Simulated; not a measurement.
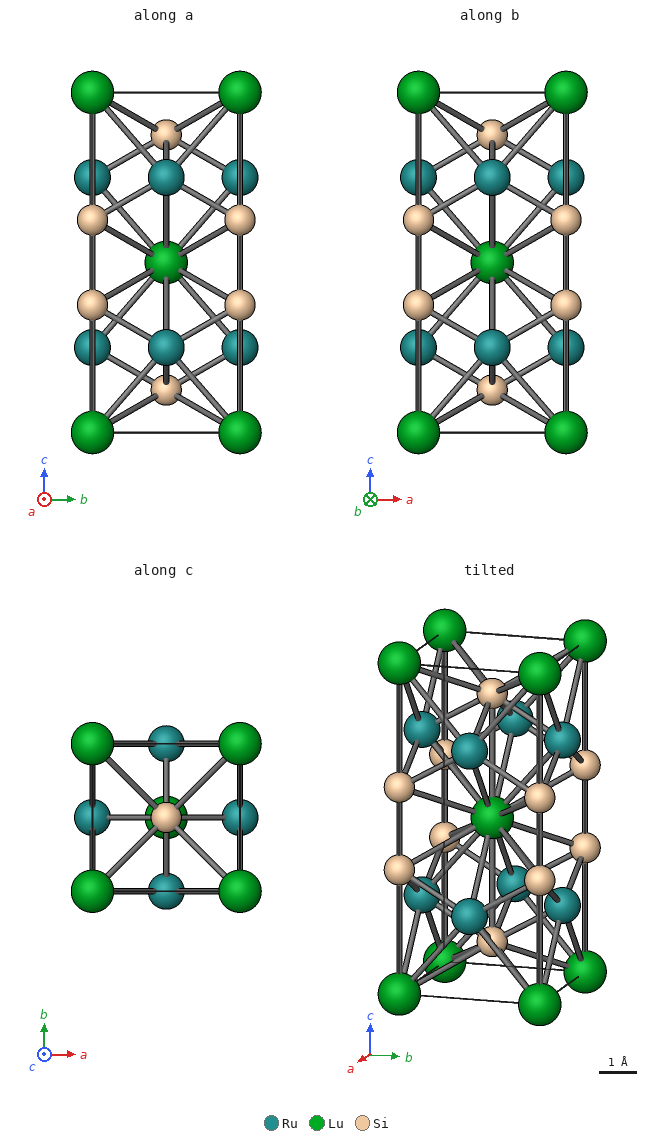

View along the a axis, along the b axis, along the c axis and slightly off an axis, drawn as a ball-and-stick model. The parallelepiped is the conventional unit cell.

Lattice parameters: a = 4.077 Å, b = 4.077 Å, c = 9.398 Å, α = 90.00°, β = 90.00°, γ = 90.00°.

**Reconstruct the structure as a table of Wyckoff sites.**

Space group I4/mmm (No. 139).
| atom | site | x | y | z |
| --- | --- | --- | --- | --- |
| Ru | 4d | 0.0000 | 0.5000 | 0.2500 |
| Lu | 2a | 0.0000 | 0.0000 | 0.0000 |
| Si | 4e | 0.0000 | 0.0000 | 0.3750 |

The picture shows a generated cell, made by putting these elements into a known structure type (the compound may or may not exist in this form); the geometry isn't optimised. The program was used for an electronic-structure calculation on it.

At this level of theory the cell isn't at rest (compressed, at 8 GPa), so its distances can differ from those at equilibrium, the more so the softer the solid.

Cost: the run behind this (5 atoms in its input) needed 1.8 min on one thread (processor not recorded). The program was a development build.
